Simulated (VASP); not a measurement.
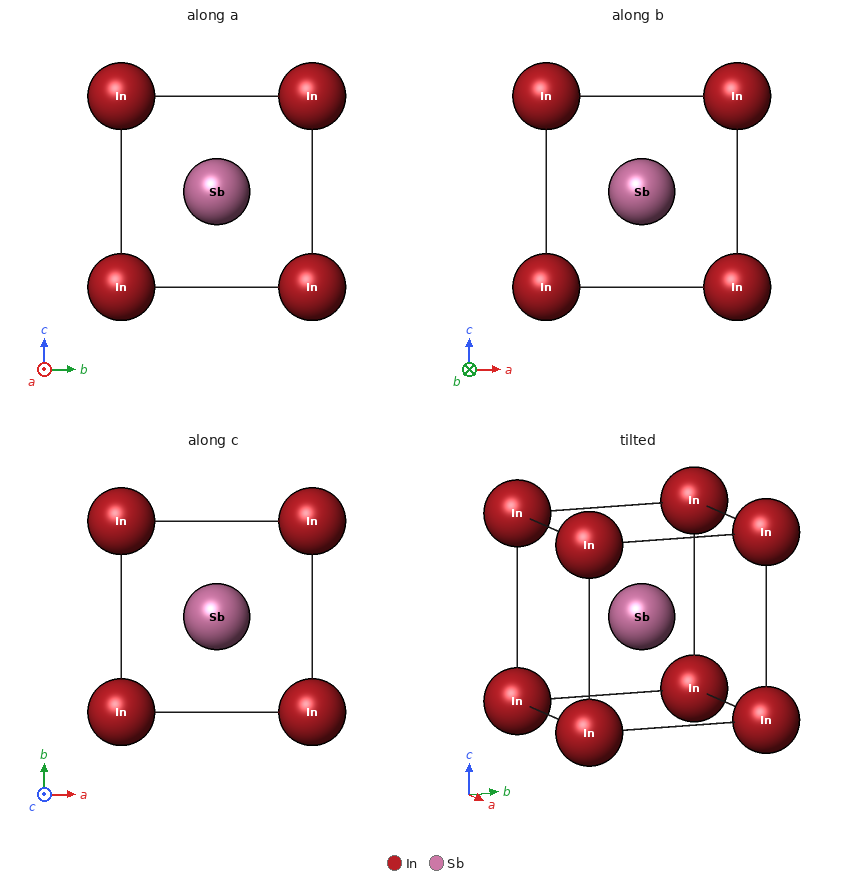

The crystal in a spheres-only representation, seen along the a axis, along the b axis, along the c axis and slightly off an axis. The edges of the conventional unit cell are marked.

Lattice parameters: a = 3.692 Å, b = 3.692 Å, c = 3.692 Å, α = 90.00°, β = 90.00°, γ = 90.00°. Put a along x and b in the xy plane.

**Write down what is shown as a POSCAR file.**

```
In Sb
1.0
     3.692    0.000    0.000
     0.000    3.692    0.000
     0.000    0.000    3.692
In Sb
1 1
Direct
  0.0000 0.0000 0.0000
  0.5000 0.5000 0.5000
```

It goes back to a structure type filled with these elements by a generator (whether the compound takes this form wasn't checked). The final geometry of a relaxation with DFT, LDA, plane waves, PAW in VASP 6.6.1 is shown.

Cost: the LDA relaxation behind this (2 atoms in its input) took 19 s of wall time on one MPI rank of Intel Xeon Platinum 8488C. Launch command: `mpirun -np 1 vasp_std`. The host was shared with other jobs, which can slow a run.
